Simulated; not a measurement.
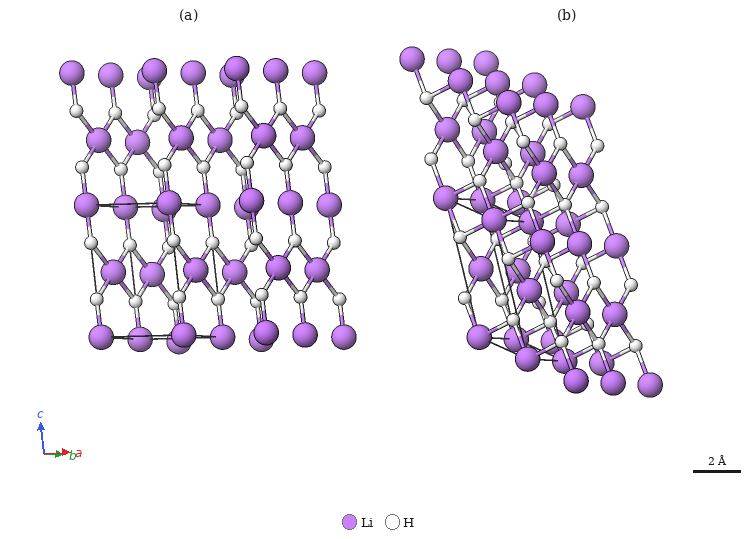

The structure of crystalline LiH (a generated structure, set up in P2/m) before (left) and after (right) a relaxation, at one scale.

A ball-and-stick model of the cell of the calculation, repeated 2 × 2 × 2 with one cell outlined, seen from a free direction.

Level of theory: DFT PBE, scalar-relativistic, plane waves, PAW. Set-up: plane-wave cutoff 420 eV; k-point mesh 6 × 10 × 6; occupations gaussian; smearing width 0.02 eV; no spin polarisation; cell and atoms relaxed; force threshold 0.01 eV/Å; at most 80 steps.

Question: Describe what moved and what it gained.

Answer: The largest moves relative to the cell, 0.25 Å, are those of H atoms. Li stays in place. Cell: a 4.367 → 2.752 Å (−37.0 %), b 2.945 → 2.808 Å (−4.6 %), c 5.807 → 6.336 Å (+9.1 %), β 97.7° → 127.7°. Volume −47.7 %. Among the contacts that change: H–Li 4.445 → 1.931 Å, H–Li 1.667 → 1.875 Å, H–Li 1.923 → 1.937 Å. New near contacts form: H–Li (4.44 → 1.93 Å). Bond angles that change, for instance: Li–H–Li 100.0° → 92.9°, H–Li–H 100.0° → 92.9°, H–Li–H 80.0° → 87.1°. The space group stays P2/m (No. 10). Over 19 accepted moves (23 points after the start) the energy falls by 119 meV per atom. The largest force component goes from 0.014 to 0.0002 eV/Å. The pressure goes from 0.02 to 0.00 GPa. The line search rejected the trial steps at points 15, 17 of the run, counted from 0. At 2 points the geometry stayed and the basis and grid were re-selected for the new cell (energy shift of 0.1 meV per atom at most each time). Cost: 96 s on 1 thread of Arm Neoverse V2, on a shared host, peak memory 0.37 GiB.
